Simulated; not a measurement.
## Run report: C, geometry relaxation (part 1 of 3)

C (20 atoms in the cell), computed with DFT PBE, scalar-relativistic, plane waves, PAW, no spin polarisation.

It belongs to a series of runs on one base structure; here: (5,5) tube.

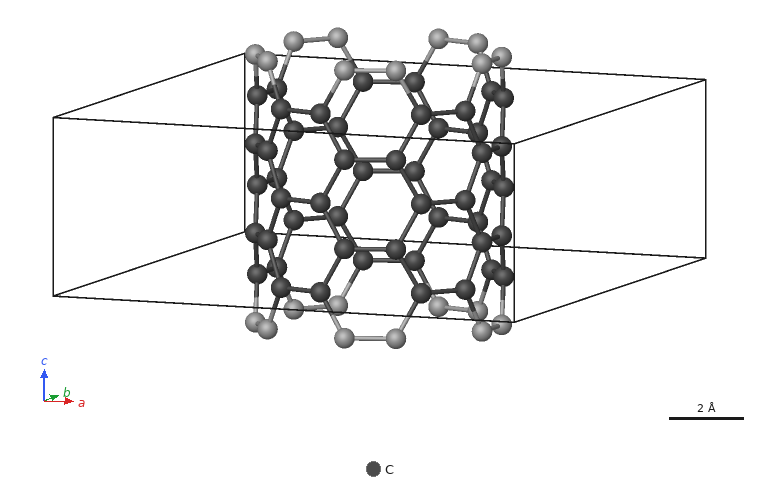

Figure 1. The structure as given in the input (ball-and-stick view of the 2 repeat of the cell, with the vacuum cut short, seen slightly off an axis; neighbours outside the cell are drawn fainter). An atom can appear more than once, as a periodic image. Near neighbours in the periodic cell (some may lie outside the picture): C has 3 C at 1.41 to 1.42 Å.

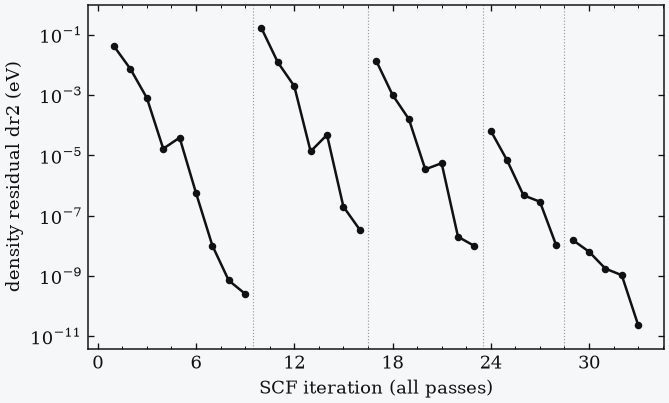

Figure 2. Convergence of the self-consistent field: density residual dr2 against the SCF iteration. The dotted lines part the SCF passes of the relaxation: geometry steps, rejected trials and re-solves on a re-selected basis. The 5 passes take 5 to 9 iterations each, 33 in all.

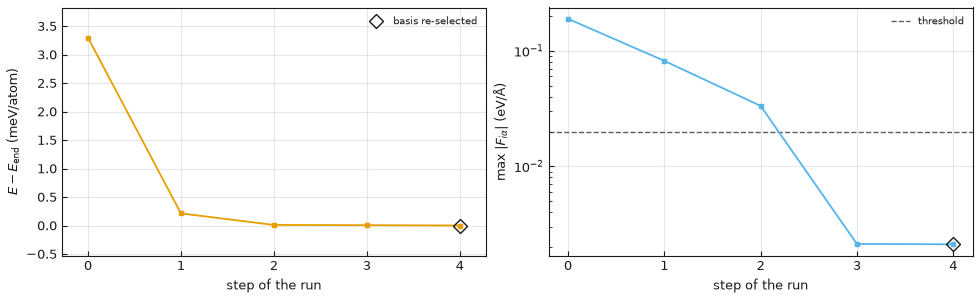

Figure 3. Progress of the relaxation, step by step (the first geometry is step 0 here and step 1 in the log).

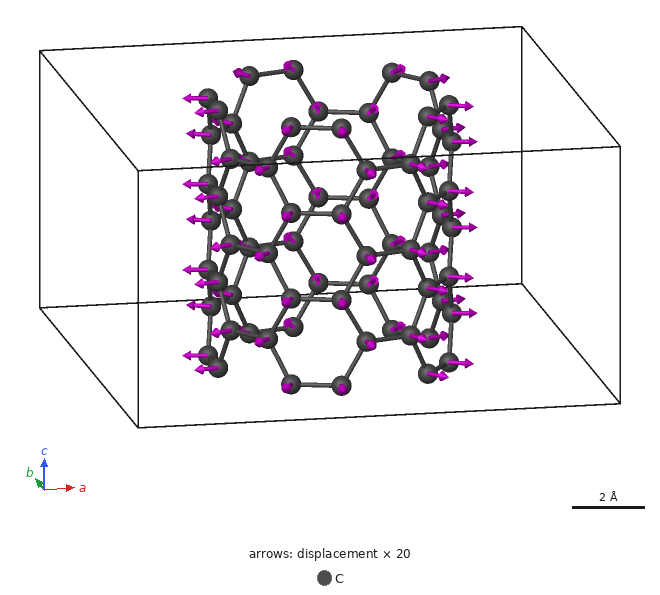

Figure 4. The starting structure with the displacements as pink arrows, magnified 20 times (ball-and-stick view of the 3 repeat of the cell, with the vacuum cut short, seen slightly off an axis). The largest moves, 0.036 Å, are those of 16 atoms (C1, C2, C4, C5 and others). The lattice vectors keep their values. Distances before and after: C10–C19 1.414 → 1.427 Å, C10–C20 1.423 → 1.428 Å. After 3 geometry steps the energy has fallen by 3.3 meV per atom. Largest force component: 0.19 eV/Å at the start, 0.0021 eV/Å at the end. A last SCF at the same geometry on a re-selected plane-wave basis shifts the energy by next to nothing (0.0 meV per atom). (Atoms are counted from 1 in the order of the input.)

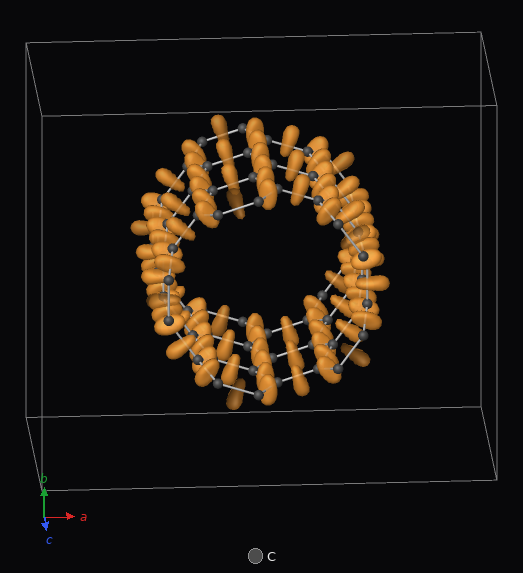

Figure 5. Isosurface of the ELF at 0.85 (orange), seen from the side, at a tilt. Only the valence region is drawn (cores and ρ < 0.01 e/Å³ removed). Sticks mark near contacts. The ELF exceeds this value in 30 regions between bonded C–C atoms (shared pairs), counted in one cell of 20 atoms. The plotted fields are those of the smooth pseudo-waves, so they aren't physical inside the PAW spheres.

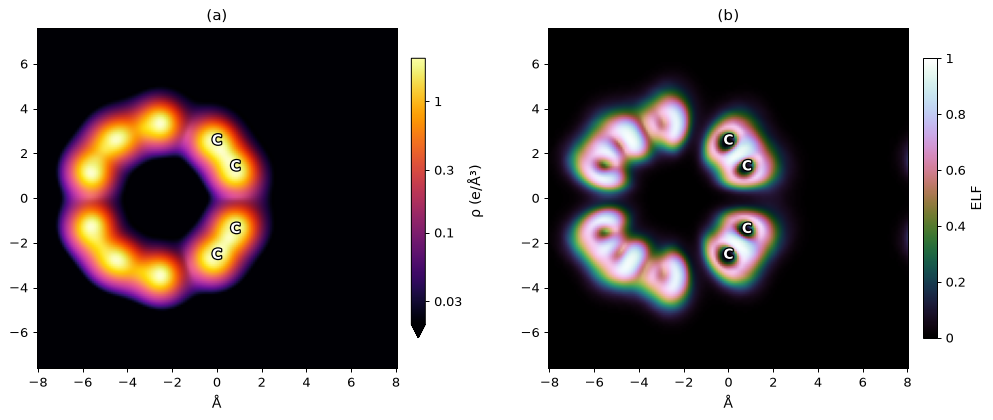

Figure 6. (a) valence electron density; (b) electron localisation function on the (101) plane of the calculation cell, a cut from vacuum to vacuum. The section cuts through C sites. C–C (1.43 Å): ρ is about 2 e/Å³ halfway; the ELF peaks at about 0.95 between the atoms, which marks a covalent bond. The density dies away to nearly zero in the vacuum.

The input that produced these results follows, with the program's output.

**Input**
```yaml
crystal:
  lattice:
    - [15.2, 0.0, 0.0]
    - [0.0, 15.6, 0.0]
    - [0.0, 0.0, 2.4665450957]
  atoms:
    - { symbol: C, position: [0.7187764795, 0.5453100076, 0.5] }
    - { symbol: C, position: [0.6496604789, 0.6619528829, 1.0] }
    - { symbol: C, position: [0.5233792622, 0.7167352614, 0.5] }
    - { symbol: C, position: [0.3881679619, 0.6887321367, 1.0] }
    - { symbol: C, position: [0.2956726992, 0.5886397505, 0.5] }
    - { symbol: C, position: [0.2812235205, 0.4546899924, 1.0] }
    - { symbol: C, position: [0.3503395211, 0.3380471171, 0.5] }
    - { symbol: C, position: [0.4766207378, 0.2832647386, 1.0] }
    - { symbol: C, position: [0.6118320381, 0.3112678633, 0.5] }
    - { symbol: C, position: [0.7043273008, 0.4113602495, 1.0] }
    - { symbol: C, position: [0.7043273008, 0.5886397505, 1.0] }
    - { symbol: C, position: [0.6118320381, 0.6887321367, 0.5] }
    - { symbol: C, position: [0.4766207378, 0.7167352614, 1.0] }
    - { symbol: C, position: [0.3503395211, 0.6619528829, 0.5] }
    - { symbol: C, position: [0.2812235205, 0.5453100076, 1.0] }
    - { symbol: C, position: [0.2956726992, 0.4113602495, 0.5] }
    - { symbol: C, position: [0.3881679619, 0.3112678633, 1.0] }
    - { symbol: C, position: [0.5233792622, 0.2832647386, 0.5] }
    - { symbol: C, position: [0.6496604789, 0.3380471171, 1.0] }
    - { symbol: C, position: [0.7187764795, 0.4546899924, 0.5] }
basis:
  ecutwfc: 420
kpoints:
  mp_grid: { grid: [1, 1, 31] }
hamiltonian:
  xc: pbe
scf:
  occupations: { method: gaussian, width: 0.05 }
output:
  forces: true
  stress: true
  eigenvalues: true
  populations: true
  write_density: true
  write_potential: true
  elf: true
  volumetric_format: npy
relax:
  adjacent_minimum: "off"
  f_tol: 0.02
  max_steps: 45
  cell: { fix: [a, b, alpha, beta, gamma], stress_tol: 0.03 }
```

Run as:
```bash
dft run input.yaml --threads 4 --pin off --max-ram 11264MiB --backend cpu --events-out ev --progress --plain --runs-dir out
```

**Log**
```
Engine: dft, x86_64-unknown-linux-gnu
Pseudopotentials: kind: paw
Pseudopotential: C, paw, valence charge 4, recommended cutoff 420 eV (normal), C.paw
Functional definition: PBE
  parameter kappa = 0.804
  parameter beta = 0.06672455060314922
  exchange = pbe_x(kappa = kappa, mu = beta*pi^2/3)
  correlation = pbe_c(beta = beta)
Crystal: 20 atoms, lattice volume = 584.867 Å³
Basis set: ecut = 420 eV, 11379 PW (Γ), exchange–correlation on 216×216×36 points (8 copies of the dense FFT grid, shifted against one another)
Bands: 60, of which v1, the nominal top of the filled ones, is band 40 counted from 1 (39 counted from 0)
Symmetry: 8 space group operations
Space group: Pmma (ITA 51), of the structure as read, at distance tolerance 8.4e-5 Å
k-points: 16 of 31
Non-local potential: C, projectors of the file, l = 0: 2, l = 1: 2, l = 2: 1
PAW form: soft (Blöchl's): semilocal exchange-correlation on the pseudo side does not see the compensation charge
PAW one-centre angular grid: C, 110 points (default); XC on 64 Gauss nodes
Initial density: superposition of atomic densities (neutral atoms: chi_scale 0, normalization atom), corrected by the library's trained network
Initial wavefunctions: pseudopotential atomic-orbital guess
Functional: x = pbe(κ = 0.804, μ = 0.2195149727645171), c = pbe(β = 0.06672455060314922)
SCF iter   1: F=—  HF=-5015.352371 eV  |F-HF|=—  |Δ(HF+E_count)|=         —  Δρ=2.57e-3  dr2=4.08e-2  ethr=1.77e-3  ⟨swp⟩=15.6  Hψ=7261  notcnv=0  defer=86
preconditioner: auto → Resta (q_TF=auto, 1.958 Å⁻¹)  ε∞=1.9  [insulator: Δε(μ)=0.275 eV  Ē_g=14.196 eV  σ=0.050 eV  W_gap=1.00  n_scr=68 (ndim 8)  ℏωp=13.7 eV  f_vac=0.661  D(μ)=0.00/eV (n_scr^D=0)  ε∞_Penn≈1.9  vacuum switching on, ρ_ref=1.5e-2 e/Å³]
SCF iter   2: F=—  HF=-5015.359879 eV  |F-HF|=—  |Δ(HF+E_count)|=   7.51e-3  Δρ=1.29e-3  dr2=7.22e-3  ethr=5.10e-5  ⟨swp⟩=2.3  Hψ=1546  notcnv=0  defer=203
SCF iter   3: F=—  HF=-5015.362686 eV  |F-HF|=—  |Δ(HF+E_count)|=   2.81e-3  Δρ=3.62e-4  dr2=7.94e-4  ethr=9.03e-6  ⟨swp⟩=2.8  Hψ=1225  notcnv=0  defer=203
SCF iter   4: F=—  HF=-5015.363685 eV  |F-HF|=—  |Δ(HF+E_count)|=   9.99e-4  Δρ=5.97e-5  dr2=1.65e-5  ethr=9.93e-7  ⟨swp⟩=3.1  Hψ=1446  notcnv=0  defer=203
SCF iter   5: F=—  HF=-5015.363964 eV  |F-HF|=—  |Δ(HF+E_count)|=   2.79e-4  Δρ=3.55e-5  dr2=3.83e-5  ethr=2.06e-8  ⟨swp⟩=2.2  Hψ=1601  notcnv=0  defer=214
SCF iter   6: F=—  HF=-5015.363957 eV  |F-HF|=—  |Δ(HF+E_count)|=   6.32e-6  Δρ=6.13e-6  dr2=5.64e-7  ethr=2.06e-8  ⟨swp⟩=2.0  Hψ=1110  notcnv=0  defer=214
iter 7 did not close the SCF: its close was put off until two iterations running show no level that it waits for move by more than its bar (scf_convergence_deferred on its scf_iter line)
SCF iter   7: F=-5015.363957 eV  HF=-5015.363957 eV  |F-HF|=2.35e-8  |Δ(HF+E_count)|=   4.50e-8  Δρ=1.36e-6  dr2=1.01e-8  ethr=1.25e-10  ⟨swp⟩=32.2  Hψ=10044  notcnv=0
iter 8 did not close the SCF: its close was put off until two iterations running show no level that it waits for move by more than its bar (scf_convergence_deferred on its scf_iter line)
SCF iter   8: F=-5015.363957 eV  HF=-5015.363957 eV  |F-HF|=5.20e-10  |Δ(HF+E_count)|=   2.70e-8  Δρ=2.97e-7  dr2=7.02e-10  ethr=1.26e-11  ⟨swp⟩=10.9  Hψ=6343  notcnv=0
SCF iter   9: F=-5015.363957 eV  HF=-5015.363957 eV  |F-HF|=1.87e-10  |Δ(HF+E_count)|=  8.00e-11  Δρ=1.76e-7  dr2=2.54e-10  ethr=1.00e-12  ⟨swp⟩=5.8  Hψ=5099  notcnv=0
SCF 1 converged in 9 iterations: F = -5015.363957 eV  dr2 = 2.54e-10
  greatest PAW one-centre occupation: 0.674 electrons in one spin orbital (limit 2), on the C atom at site 5 (counted from 0), in its partial waves of l = 0
relax step   1: F+E_penalty+E_count = -5015.36395747 eV  Δ(F+E_penalty+E_count) = +0.000e0 eV  max|allowed force component| = 1.899e-1 eV/Å  Δτ_max = 0.0000 Å  P = +1.345 GPa  Ω = 584.867 Å³  fix = [a, b, alpha, beta, gamma]  reactions: a +1.729, b +1.727 GPa  (9 SCF iters, dr2 threshold 1.00e-7 eV, accepted)
Crystal: 20 atoms, lattice volume = 584.353 Å³
Basis set: ecut = 420 eV, 11371 PW (Γ), exchange–correlation on 216×216×36 points (8 copies of the dense FFT grid, shifted against one another)
Initial density: handed on by an earlier stage of this run
Initial wavefunctions: those handed on with the density
iter 1 solved again at ethr=2.06e-4 eV; its pass at ethr=3.10e-3 eV (dr2=1.65e-1 eV) is discarded
SCF iter   1: F=—  HF=-5015.473295 eV  |F-HF|=—  |Δ(HF+E_count)|=         —  Δρ=5.75e-3  dr2=1.63e-1  ethr=2.06e-4  ⟨swp⟩=3.8  Hψ=3881  notcnv=0  defer=4
preconditioner: auto → Resta (q_TF=auto, 1.959 Å⁻¹)  ε∞=2.0  [insulator: Δε(μ)=0.187 eV  Ē_g=14.077 eV  σ=0.050 eV  W_gap=0.99  n_scr=68 (ndim 8)  ℏωp=13.7 eV  f_vac=0.658  D(μ)=0.09/eV (n_scr^D=0)  ε∞_Penn≈2.0  vacuum switching on, ρ_ref=1.4e-2 e/Å³]
SCF iter   2: F=—  HF=-5015.428077 eV  |F-HF|=—  |Δ(HF+E_count)|=   4.52e-2  Δρ=2.11e-3  dr2=1.20e-2  ethr=2.04e-4  ⟨swp⟩=3.2  Hψ=1828  notcnv=0  defer=12
SCF iter   3: F=—  HF=-5015.425790 eV  |F-HF|=—  |Δ(HF+E_count)|=   2.29e-3  Δρ=8.39e-4  dr2=1.97e-3  ethr=1.50e-5  ⟨swp⟩=2.0  Hψ=1188  notcnv=0  defer=11
SCF iter   4: F=—  HF=-5015.425667 eV  |F-HF|=—  |Δ(HF+E_count)|=   1.22e-4  Δρ=4.92e-5  dr2=1.34e-5  ethr=2.46e-6  ⟨swp⟩=2.4  Hψ=1480  notcnv=0  defer=11
SCF iter   5: F=—  HF=-5015.425682 eV  |F-HF|=—  |Δ(HF+E_count)|=   1.44e-5  Δρ=3.95e-5  dr2=4.75e-5  ethr=2.50e-9  ⟨swp⟩=33.8  Hψ=10943  notcnv=0
iter 6 did not close the SCF: its close was put off until two iterations running show no level that it waits for move by more than its bar (scf_convergence_deferred on its scf_iter line)
SCF iter   6: F=-5015.425673 eV  HF=-5015.425673 eV  |F-HF|=1.49e-7  |Δ(HF+E_count)|=   8.22e-6  Δρ=4.11e-6  dr2=1.98e-7  ethr=2.50e-9  ⟨swp⟩=13.0  Hψ=7808  notcnv=0
SCF iter   7: F=-5015.425673 eV  HF=-5015.425673 eV  |F-HF|=2.75e-8  |Δ(HF+E_count)|=   1.74e-8  Δρ=2.14e-6  dr2=3.40e-8  ethr=2.48e-10  ⟨swp⟩=7.3  Hψ=6354  notcnv=0
SCF 2 converged in 7 iterations: F = -5015.425673 eV  dr2 = 3.40e-8
  greatest PAW one-centre occupation: 0.671 electrons in one spin orbital (limit 2), on the C atom at site 5 (counted from 0), in its partial waves of l = 0
relax step   2: F+E_penalty+E_count = -5015.42567334 eV  Δ(F+E_penalty+E_count) = -6.172e-2 eV  max|allowed force component| = 8.204e-2 eV/Å  Δτ_max = 0.0280 Å  P = +0.419 GPa  Ω = 584.353 Å³  energy of the carried Pulay correction = +5.313e-4 eV  fix = [a, b, alpha, beta, gamma]  reactions: a +0.421, b +0.419 GPa  (7 SCF iters, dr2 threshold 2.00e-6 eV, accepted)
Crystal: 20 atoms, lattice volume = 584.936 Å³
iter 1 solved again at ethr=1.65e-5 eV; its pass at ethr=3.10e-3 eV (dr2=1.32e-2 eV) is discarded
SCF iter   1: F=—  HF=-5015.433659 eV  |F-HF|=—  |Δ(HF+E_count)|=         —  Δρ=1.63e-3  dr2=1.38e-2  ethr=1.65e-5  ⟨swp⟩=2.1  Hψ=3188  notcnv=0
preconditioner: auto → Resta (q_TF=auto, 1.958 Å⁻¹)  ε∞=2.0  [insulator: Δε(μ)=0.167 eV  Ē_g=14.074 eV  σ=0.050 eV  W_gap=0.98  n_scr=68 (ndim 8)  ℏωp=13.7 eV  f_vac=0.658  D(μ)=0.18/eV (n_scr^D=0)  ε∞_Penn≈2.0  vacuum switching on, ρ_ref=1.4e-2 e/Å³]
SCF iter   2: F=—  HF=-5015.429721 eV  |F-HF|=—  |Δ(HF+E_count)|=   3.94e-3  Δρ=5.93e-4  dr2=1.01e-3  ethr=1.65e-5  ⟨swp⟩=2.0  Hψ=1346  notcnv=0
SCF iter   3: F=—  HF=-5015.429506 eV  |F-HF|=—  |Δ(HF+E_count)|=   2.15e-4  Δρ=2.30e-4  dr2=1.58e-4  ethr=1.27e-6  ⟨swp⟩=2.2  Hψ=1392  notcnv=0
SCF iter   4: F=—  HF=-5015.429732 eV  |F-HF|=—  |Δ(HF+E_count)|=   2.27e-4  Δρ=1.75e-5  dr2=3.41e-6  ethr=1.97e-7  ⟨swp⟩=2.2  Hψ=1537  notcnv=0
SCF iter   5: F=—  HF=-5015.429733 eV  |F-HF|=—  |Δ(HF+E_count)|=   9.49e-7  Δρ=1.42e-5  dr2=5.45e-6  ethr=5.39e-10  ⟨swp⟩=26.2  Hψ=8736  notcnv=0
iter 6 did not close the SCF: its close was put off until two iterations running show no level that it waits for move by more than its bar (scf_convergence_deferred on its scf_iter line)
SCF iter   6: F=-5015.429732 eV  HF=-5015.429732 eV  |F-HF|=1.17e-8  |Δ(HF+E_count)|=   8.44e-7  Δρ=1.38e-6  dr2=1.98e-8  ethr=5.39e-10  ⟨swp⟩=9.2  Hψ=6601  notcnv=0
SCF iter   7: F=-5015.429732 eV  HF=-5015.429732 eV  |F-HF|=8.44e-9  |Δ(HF+E_count)|=  1.43e-10  Δρ=9.72e-7  dr2=9.79e-9  ethr=2.48e-11  ⟨swp⟩=6.0  Hψ=5722  notcnv=0
the search or the solves at the SCF's close seem to have found levels that the self-consistency loop had missed (the run counts 1). By its estimate they hold under 1e-12 electrons; where the run keeps them, the occupations were computed again with them
SCF 3 converged in 7 iterations: F = -5015.429732 eV  dr2 = 9.79e-9
  greatest PAW one-centre occupation: 0.670 electrons in one spin orbital (limit 2), on the C atom at site 19 (counted from 0), in its partial waves of l = 0
relax step   3: F+E_penalty+E_count = -5015.42973231 eV  Δ(F+E_penalty+E_count) = -4.059e-3 eV  max|allowed force component| = 3.339e-2 eV/Å  Δτ_max = 0.0078 Å  P = +0.015 GPa  Ω = 584.936 Å³  energy of the carried Pulay correction = -7.061e-5 eV  fix = [a, b, alpha, beta, gamma]  reactions: a +0.022, b +0.020 GPa  (7 SCF iters, dr2 threshold 4.31e-7 eV, accepted)
Crystal: 20 atoms, lattice volume = 584.969 Å³
iter 1 solved again at ethr=7.43e-8 eV; its pass at ethr=3.10e-3 eV (dr2=5.95e-5 eV) is discarded
SCF iter   1: F=—  HF=-5015.429919 eV  |F-HF|=—  |Δ(HF+E_count)|=         —  Δρ=1.18e-4  dr2=6.48e-5  ethr=7.43e-8  ⟨swp⟩=2.1  Hψ=2849  notcnv=0
preconditioner: auto → Resta (q_TF=auto, 1.958 Å⁻¹)  ε∞=1.9  [insulator: Δε(μ)=0.158 eV  Ē_g=14.092 eV  σ=0.050 eV  W_gap=0.97  n_scr=68 (ndim 8)  ℏωp=13.7 eV  f_vac=0.658  D(μ)=0.24/eV (n_scr^D=0)  ε∞_Penn≈1.9  vacuum switching on, ρ_ref=1.4e-2 e/Å³]
SCF iter   2: F=—  HF=-5015.429817 eV  |F-HF|=—  |Δ(HF+E_count)|=   1.02e-4  Δρ=4.55e-5  dr2=6.75e-6  ethr=7.43e-8  ⟨swp⟩=2.0  Hψ=1327  notcnv=0
SCF iter   3: F=—  HF=-5015.429815 eV  |F-HF|=—  |Δ(HF+E_count)|=   2.25e-6  Δρ=1.16e-5  dr2=4.68e-7  ethr=8.44e-9  ⟨swp⟩=2.6  Hψ=1605  notcnv=0
SCF iter   4: F=—  HF=-5015.429815 eV  |F-HF|=—  |Δ(HF+E_count)|=   4.50e-8  Δρ=3.43e-6  dr2=2.88e-7  ethr=8.71e-11  ⟨swp⟩=13.8  Hψ=7258  notcnv=0
SCF iter   5: F=-5015.429815 eV  HF=-5015.429815 eV  |F-HF|=2.38e-9  |Δ(HF+E_count)|=   4.79e-8  Δρ=1.46e-6  dr2=1.02e-8  ethr=8.71e-11  ⟨swp⟩=7.8  Hψ=5973  notcnv=0
SCF 4 converged in 5 iterations: F = -5015.429815 eV  dr2 = 1.02e-8
relax step   4: F+E_penalty+E_count = -5015.42981495 eV  Δ(F+E_penalty+E_count) = -8.264e-5 eV  max|allowed force component| = 2.122e-3 eV/Å  Δτ_max = 0.0005 Å  P = -0.003 GPa  Ω = 584.969 Å³  energy of the carried Pulay correction = -1.052e-4 eV  fix = [a, b, alpha, beta, gamma]  reactions: a -0.006, b -0.007 GPa  (5 SCF iters, dr2 threshold 6.97e-8 eV, accepted)
Initial wavefunctions: pseudopotential atomic-orbital guess (no wavefunctions were taken with the density)
iter 1 solved again at ethr=6.35e-7 eV; its pass at ethr=3.10e-3 eV (dr2=5.08e-4 eV) is discarded
```

Cost: a run of the PBE cell relaxation behind this (20 atoms in its input) took 78 s of wall time on 4 threads of Arm Neoverse V1, with a peak memory of 1.3 GiB. The host was shared with other jobs. The program was a development build.
